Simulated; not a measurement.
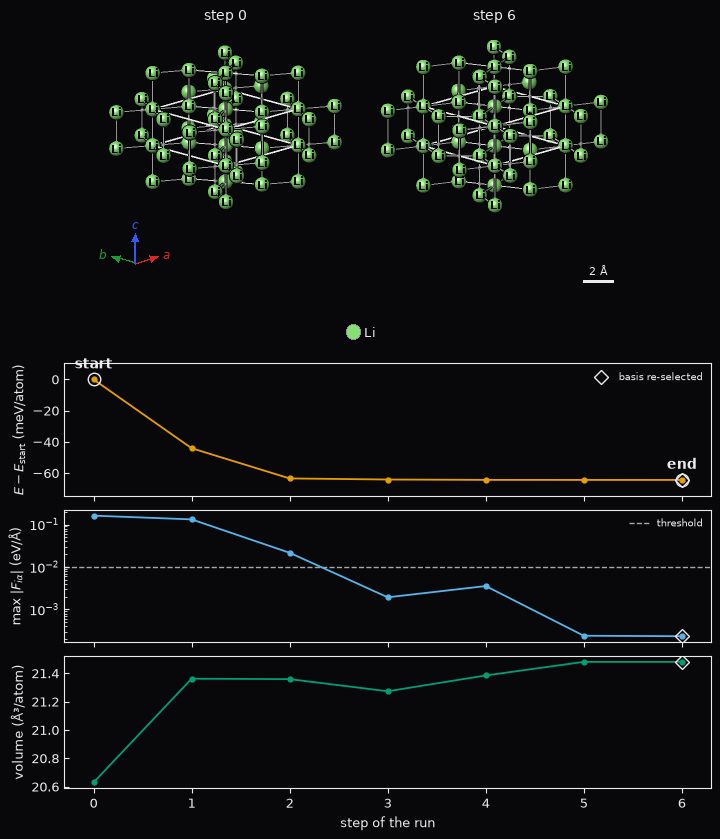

First and last geometry of a relaxation of a crystal of Li (a generated structure, set up in P4/mbm), with the history of the run. A ball-and-stick model of the cell of the calculation, seen from a free direction.

The calculation used DFT PBE, scalar-relativistic, plane waves, PAW.

Input file:
```yaml
crystal:
  lattice:
    - [6.96287506, 0.0, 0.0]
    - [0.0, 6.96287506, 0.0]
    - [0.0, 0.0, 2.55317832]
  atoms:
    - { symbol: Li, position: [0.17679539, 0.32320461, 0.0] }
    - { symbol: Li, position: [0.32320461, 0.82320461, 0.0] }
    - { symbol: Li, position: [0.82320461, 0.67679539, 0.0] }
    - { symbol: Li, position: [0.67679539, 0.17679539, 0.0] }
    - { symbol: Li, position: [0.0, 0.0, 0.0] }
    - { symbol: Li, position: [0.5, 0.5, 0.0] }
basis:
  ecutwfc: 420
kpoints:
  mp_grid: { grid: [6, 6, 14] }
hamiltonian:
  xc: pbe
scf:
  occupations: { method: gaussian, width: 0.1 }
output:
  forces: true
  stress: true
  eigenvalues: true
relax:
  adjacent_minimum: "off"
  f_tol: 0.01
  max_steps: 80
  cell: { stress_tol: 0.05 }
```

Launched with:
```bash
dft run input.yaml --threads 1 --pin off --max-ram 2048MiB --backend cpu --events-out ev --progress --plain --runs-dir out
```

Q: Did the run converge, and what did it change?

A: It converged. After 5 accepted moves (6 points after the start) the energy has fallen by 64.3 meV per atom. Largest force component: 0.16 eV/Å at the start, 0.00023 eV/Å at the end. The pressure goes from 1.57 to 0.00 GPa. The SCF was repeated once at an unchanged geometry on a basis and grid sized afresh for the cell, which shifted the energy by less than 0.05 meV per atom at most. The largest moves relative to the cell, 0.31 Å, are those of Li1, Li2, Li3 and Li4. Li1 goes along [−1 1 0]. The drawn cell changes as follows: a = b 6.963 → 6.804 Å (−2.3 %), c 2.553 → 2.784 Å (+9.0 %); the volume changes by +4.1 %. Among the contacts that change: Li1–Li3 3.482 → 2.773 Å, Li1–Li1 2.553 → 2.784 Å, Li1–Li5 2.565 → 2.613 Å. Among the angles between lasting bonds that change: Li5–Li2–Li6 147.4° → 134.1°. The space group stays P4/mbm (No. 127).

```csv
step,"E − E(0), meV/atom","largest force component, eV/Å","pressure, GPa","volume, Å³/atom",note
0,0.00,0.1615,1.57,20.630,
1,-44.02,0.1319,0.50,21.363,
2,-63.34,0.0216,0.09,21.360,
3,-64.04,0.0019,0.08,21.274,
4,-64.28,0.0036,0.05,21.385,
5,-64.29,0.0002,0.00,21.481,
6,-64.30,0.0002,0.00,21.481,"same geometry, new basis"
```

The PBE cell relaxation behind this (6 atoms in its input) needed 43 s of wall time on one thread of Intel Xeon Platinum 8488C (Sapphire Rapids), with a peak memory of 0.48 GiB. The host was shared with other jobs. The program was a development build.
